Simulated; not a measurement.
System: AlGaN₂ (ordered alloy on zincblende lattice), space group P-4m2 (No. 115), 4 atoms in the cell, relaxed with r2SCAN; a = 3.138 Å, c = 4.423 Å (tetragonal axes). Starting point: HSE06, built-in PAW set, no spin polarisation, no spin-orbit coupling, 4×4×4 k mesh, 420 eV cutoff, fixed occupations. Many-body step: G0W0 with empty bands 238, screening cutoff 180 eV and frequency treatment contour deformation.

In HSE06 the smallest gap over these k points is 4.18 eV, with direct gaps of 4.18 eV at Γ, 6.88 eV at M and 7.31 eV at R.

> What does G0W0 give?

Over the k points that were corrected, the smallest gap goes from 4.18 eV in HSE06 (direct at Γ) to 4.88 eV in G0W0 (direct at Γ), a change of +0.70 eV (+17 %). Counted from the valence top, the lowest empty level moves by +0.70 eV at Γ, +0.54 eV at M and +0.72 eV at R; over the 7 points that were corrected the shifts run from +0.54 to +0.79 eV: a spread of 0.25 eV on a mean of 0.68 eV, so one scissor shift doesn't describe this level. Only two empty levels a point were corrected, so a higher one could drop under them. The top filled level also moves against the valence top, by −0.09 eV at M. Down to 2.4 eV under the top, the filled levels drop by about 0.03 eV more for each eV of depth, so the valence band is stretched by about 3 %.

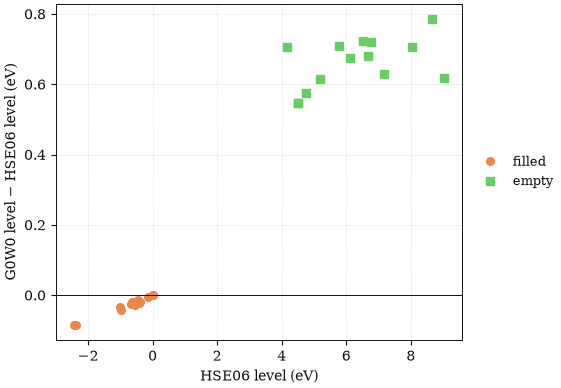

Change of each level from HSE06 to G0W0 against its HSE06 energy, both sets counted from their own valence top.

| k point | HSE06 direct gap (eV) | G0W0 direct gap (eV) |
| --- | --- | --- |
| Γ | 4.18 | 4.88 |
| M | 6.88 | 7.51 |
| R | 7.31 | 8.06 |

The k mesh is coarse (spacing up to 0.50 Å⁻¹), so the values aren't converged, least of all with exact exchange. The filled d shell of Ga makes GW gaps converge slowly, so they lie under their value at the basis limit. The PAW data sets were made with another functional. The cell was built by a generator and needn't be a form met in nature. Bands, cutoffs and mesh are finite, so these values aren't at the basis limit.

Cost: the run behind this (4 atoms in its input) needed 88 s (wall time) on one NVIDIA H100 GPU, with 2 threads of AMD EPYC 7R13 (Zen 3). The host was shared with other jobs. The program was a development build.
